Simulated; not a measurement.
System: HfO₃, space group P2_1/m (No. 11) (cell built by us, not taken from a database).

Input file:
```
crystal:
  lattice:
    - [4.0844452609, 0.0, 0.0490195706]
    - [0.0, 3.2383576773, 0.0]
    - [-0.8697825272, 0.0, 7.8487562416]
  atoms:
    - { symbol: Hf, position: [0.2780131998, 0.75, 0.6478735618] }
    - { symbol: Hf, position: [0.7219868002, 0.25, 0.3521264382] }
    - { symbol: O, position: [0.8773455394, 0.75, 0.2010264749] }
    - { symbol: O, position: [0.1226544606, 0.25, 0.7989735251] }
    - { symbol: O, position: [0.2420917323, 0.25, 0.4579619055] }
    - { symbol: O, position: [0.7579082677, 0.75, 0.5420380945] }
    - { symbol: O, position: [0.4903536051, 0.25, 0.7994497701] }
    - { symbol: O, position: [0.5096463949, 0.75, 0.2005502299] }
basis:
  ecutwfc: 420
kpoints:
  mp_grid: { grid: [6, 8, 4] }
hamiltonian:
  xc: pbe
scf:
  occupations: { method: fixed }
output:
  eigenvalues: true
phonons:
  method: dfpt
  dielectric: true
  rigid_motions: translations
  eigenvectors: true
```

Command:
```bash
dft run input.yaml --threads 4 --pin off --max-ram 12288MiB --backend cpu --events-out ev --progress --plain --runs-dir out
```

Calculation: infrared-active and silent optical phonons at the zone centre of an insulator with atoms at rest in the given cell, intensity summed over the level, zero macroscopic field, imaginary frequencies are negative; PAW. Level: PBE, no spin polarisation.

- wave cutoff: 420 eV
- k mesh: 6×8×4
- occupations: fixed
- pressure: 0 GPa

Describe the result: the infrared spectrum of the zone-centre phonons.

The strongest infrared line is at 320.3 cm⁻¹, followed by 382.8 (70 % of it), 380.8 (15 % of it) and 403.7 (13 % of it).

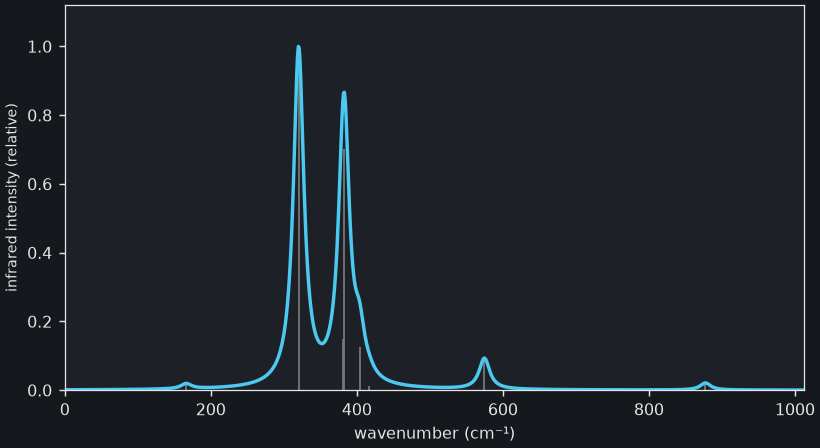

Lines are broadened by Lorentzians of 17 cm⁻¹ full width; the spectrum is scaled to its strongest line. These are zero-field (TO) frequencies; inactive modes don't show.

Caveats: weakly bound, no dispersion correction.

Cost: the PBE phonon run behind this needed 4.6 min on 4 threads of AMD EPYC 7R43 (Zen 3), with a peak memory of 2.4 GiB. The host was shared, and the program was a development build.
